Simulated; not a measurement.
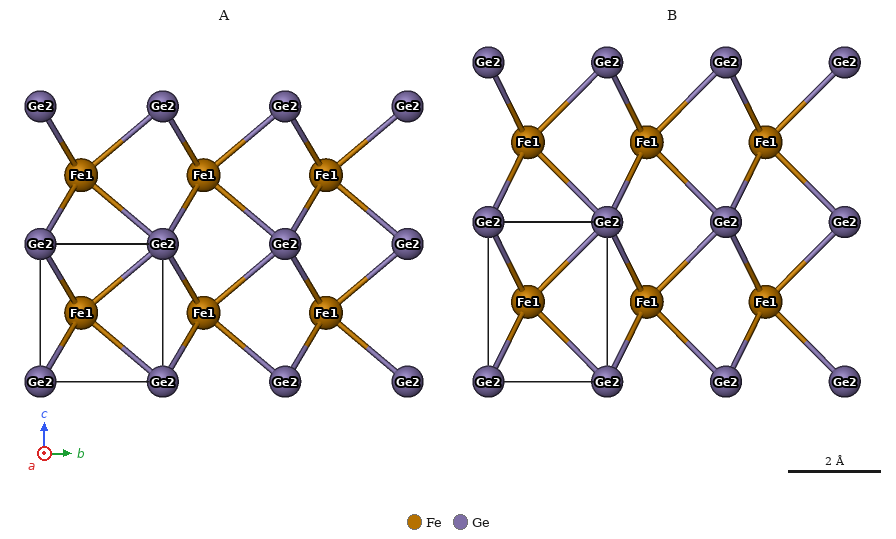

Two geometries of crystalline FeGe (a generated structure, set up in P-6m2) (coarse preliminary run), drawn at one scale. One is the start of a relaxation, the other its converged end. The picture is a ball-and-stick view of the cell of the calculation, repeated 1 × 3 × 2 with one cell outlined, seen along the a axis.

Theory: DFT PBE, scalar-relativistic, plane waves, PAW. Settings: plane-wave cutoff 420 eV; k-point mesh 6 × 6 × 6; occupations gaussian; smearing width 0.1 eV; collinear spin; cell and atoms relaxed; force threshold 0.04 eV/Å; at most 70 steps.

Which geometry has the lower energy?

Structure B is the relaxed one. Over 7 accepted moves (10 points after the start) the energy falls by 138 meV per atom. All forces vanish by symmetry, so only the cell relaxes. The pressure goes from 21.51 to −0.13 GPa. The line search rejected the trial step at point 5 of the run, counted from 0. At 2 points the geometry stayed and the basis and grid were re-selected for the new cell (energy shift of 7.8 meV per atom at most each time). No atom moves by more than 0.005 Å relative to the cell. Cell: a = b 3.086 → 2.995 Å (−3.0 %), c 3.005 → 3.484 Å (+16.0 %). Volume +9.2 %. Among the contacts that change: Fe1–Ge2 2.331 → 2.455 Å. Bond angles that change, for instance: Fe1–Ge2–Fe1 80.3° → 90.4°, Ge2–Fe1–Ge2 80.3° → 90.4°, Ge2–Fe1–Ge2 82.9° → 75.2°. The space group stays P-6m2 (No. 187).

Time and hardware: the PBE cell relaxation behind this (2 atoms in its input) took 1.8 min of wall time on one thread of Intel Xeon at 2.5 GHz (Skylake/Cascade Lake), with a peak memory of 0.35 GiB. Launch command: `dft run input.yaml --threads 1 --pin off --max-ram 2560MiB --backend cpu --events-out ev --progress --plain --runs-dir out`. The host was shared, and the program was a development build.
